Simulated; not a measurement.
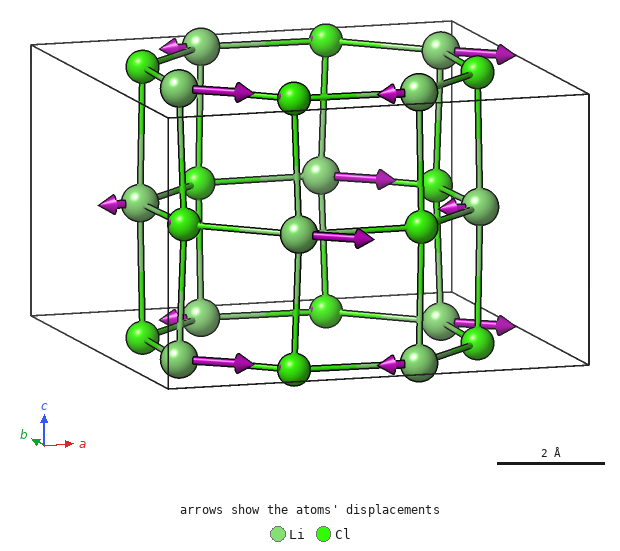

One vibrational mode of solid LiCl (a generated structure) at the zone centre. Displacements are drawn as purple arrows; their common scale and sign are arbitrary. The picture is a ball-and-stick view of the conventional cell (2 times the calculation's cell), seen slightly off an axis. Lengths and directions refer to the drawn axes.

The calculation used an electronic-structure code, DFT PBE, scalar-relativistic, plane waves, PAW. Set-up: plane-wave cutoff 420 eV; k-point mesh 6 × 6 × 6; occupations fixed; no spin polarisation.

Frequencies are those without the non-analytic (LO–TO) term.

Question: What mode is this, and where does it lie in the spectrum?

Answer: This is the E_u mode (doubly degenerate; one member of the set is drawn) at 8.98 THz, optical level 12 of 14, counted from below (close levels taken together), infrared-active by symmetry. It stretches the shortest Cl–Li bonds (2.43 Å); the kinetic energy is shared as Li 96 %, Cl 4 %. Its infrared intensity is 14 (D/Å)²/amu for the set.

A run of the PBE phonon calculation behind this took 8.2 min of wall time on 4 threads of Intel Xeon Platinum 8259CL (Skylake/Cascade Lake), with a peak memory of 2.6 GiB. The host was shared, so the time is rough. The program was a development build.
